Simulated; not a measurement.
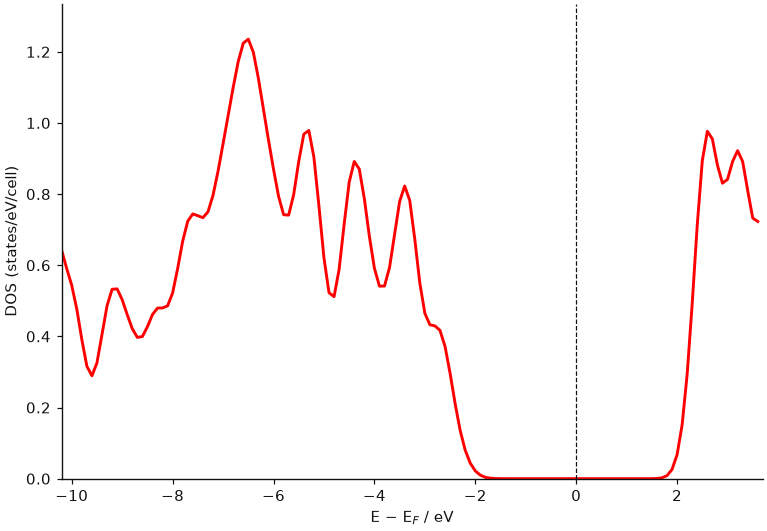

Density of states. Energies are counted from the Fermi level. The DOS curve is built from the levels of the k mesh with Gaussians 0.55 eV wide, which also blur the band edges; ripples of that width can come from the mesh.

Calculation on a single layer of BN, 2 atoms in the cell, relaxed with r2SCAN.

Computed with an electronic-structure code: PBE, built-in PAW set, no spin polarisation, no spin-orbit coupling, 12×12×1 k mesh, 420 eV cutoff, Fermi-Dirac smearing of 0.02 eV.

### Metal or insulator, going by the density of states?

There is a gap; over the k points computed it is 4.68 eV.

### Where is the tallest peak of the filled states in the window?

Within the window shown, the tallest peak of the filled states lies 4.2 eV under the valence-band top, at about 1.2 states per eV and cell.

LDA, GGA and most meta-GGA functionals understate gaps. The sheet was built from a prototype and needn't be a known or stable phase.

The PBE band structure behind this (2 atoms in its input) took 2.6 s of wall time on 2 threads of AMD EPYC 7R13 (Zen 3). Command: `dft run input.yaml --threads 2 --pin off --max-ram 29491MiB --backend cpu --events-out ev --progress --plain --runs-dir out`. The host was shared, and the program was a development build.
